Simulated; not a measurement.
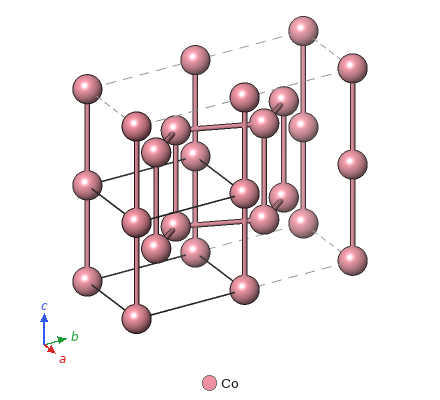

Co (P6/mmm, No. 191): the end point of a relaxation with DFT, LDA (PW92), plane waves (420 eV) with PAW, scalar-relativistic; the starting structure was generated, so it need not be a known form of this composition.

```cif
data_structure
_symmetry_space_group_name_H-M 'P6/mmm'
_symmetry_Int_Tables_number 191
_cell_length_a 3.8556
_cell_length_b 3.8556
_cell_length_c 2.3767
_cell_angle_alpha 90.000
_cell_angle_beta 90.000
_cell_angle_gamma 120.000
_cell_volume 30.60
loop_
_atom_site_label
_atom_site_type_symbol
_atom_site_symmetry_multiplicity
_atom_site_Wyckoff_symbol
_atom_site_fract_x
_atom_site_fract_y
_atom_site_fract_z
_atom_site_occupancy
Co1 Co 1 a 0.00000 0.00000 0.00000 1
Co2 Co 2 d 0.33333 0.66667 0.50000 1
```

Q: What will an integrated-DPC-like image along [201] show? Simulated as the projected potential of neutral atoms (B = 0.5 Å²) blurred by a 0.59 Å probe, the thin-sample limit of integrated differential phase contrast. The display is stretched by a gamma of 0.65; percentages refer to the linear signal.

A: The columns repeat on a centred rectangular net of 1.14 × 2.23 Å (plane group c2mm). All columns are alike (Co). The shortest distance between visible columns is 1.14 Å in projection. Along the beam the structure repeats every 8.07 Å (by the cell; the image doesn't show it).

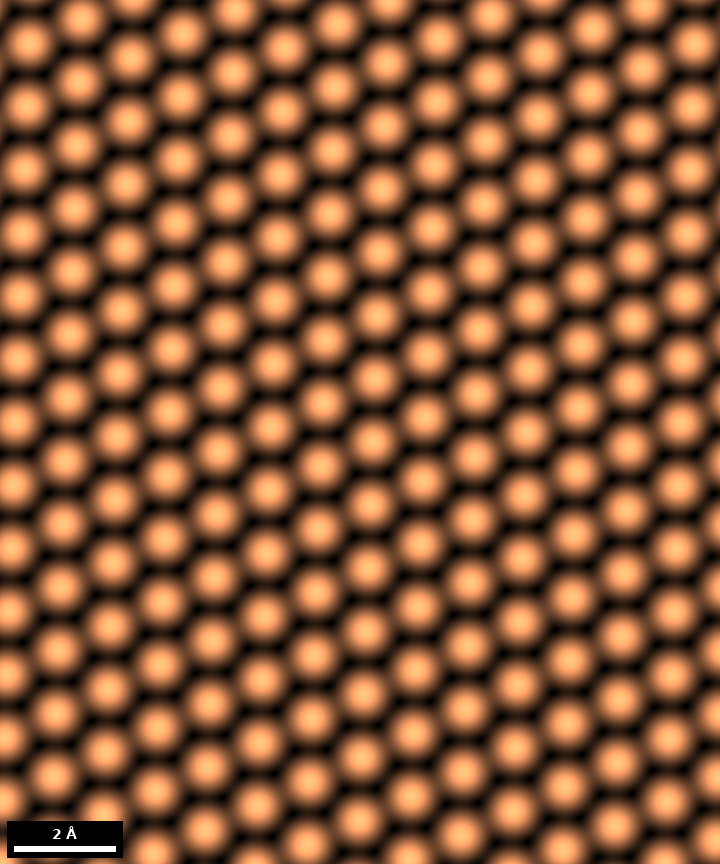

The simulated image.

Cost: the run behind this (3 atoms in its input) took 47 s of wall time on 2 threads (processor not recorded). The program was a development build.
